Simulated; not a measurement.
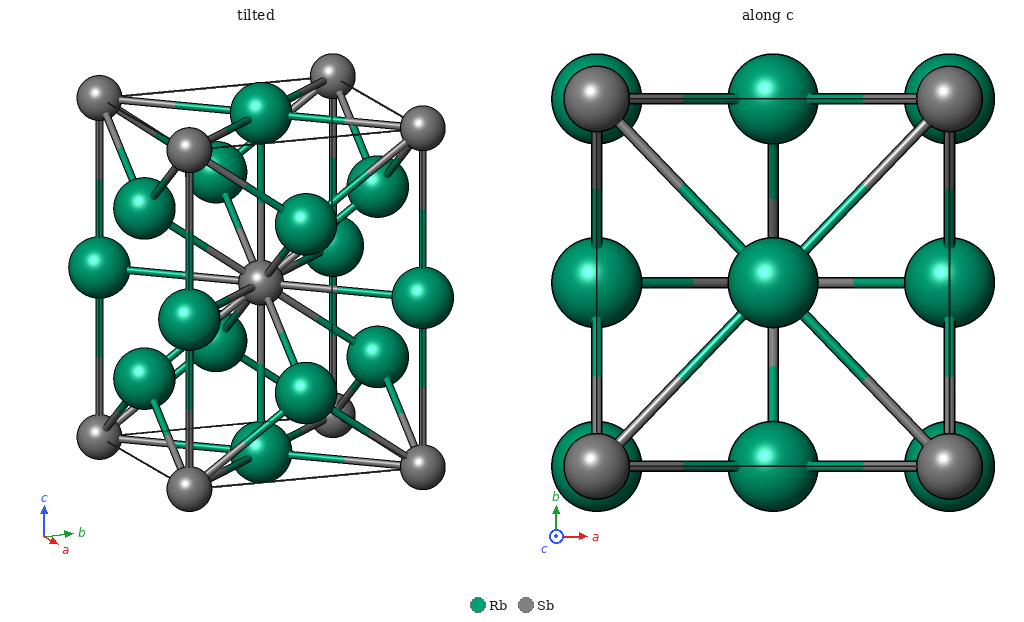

A ball-and-stick rendering, viewed slightly off an axis and along the c axis. The frame is the conventional unit cell; atoms at its boundary are shown with their periodic copies.

Rb₃Sb, space group Immm (No. 71), a = 6.121 Å, b = 6.376 Å, c = 8.836 Å, α = 90.00°, β = 90.00°, γ = 90.00°. The model was built from a structure type filled with these elements by a generator (whether the compound takes this form wasn't checked). The cell was then strained or its atoms displaced on purpose. The program was used for an electronic-structure calculation on it.

This one geometry was computed with an electronic-structure code (DFT, plane waves, PAW) at three levels of theory: r2SCAN, HSE06 and PBE. It was relaxed with r2SCAN and then strained.

How does the band gap change with the level of theory?

Answer. PBE: a gap of 0.49 eV, indirect; r2SCAN: a gap of 1.00 eV, indirect; HSE06: a gap of 1.06 eV, indirect.

Collect the results in a table.

Answer.
| level | cutoff (eV) | k-mesh of the run's cell | gap (eV) | pressure (GPa) |
| --- | --- | --- | --- | --- |
| r2SCAN | 500 | 6×6×6 | 1.00 | 0.1 |
| HSE06 | 420 | 4×4×4 | 1.06 | 0.2 |
| PBE | 420 | 6×6×6 | 0.49 | 0.6 |

Gaps are taken on the k-mesh, the band path or extra points of each run.

Wall-clock times with 4 atoms in the input: PBE single point, 3.8 s; r2SCAN single point, 8.9 s; HSE06 single point, 88 s. They ran on 4 threads of Arm Neoverse V1. The times give a sense of scale, and aren't a controlled comparison. The hosts were shared, so the times are rough. The program was a development build.
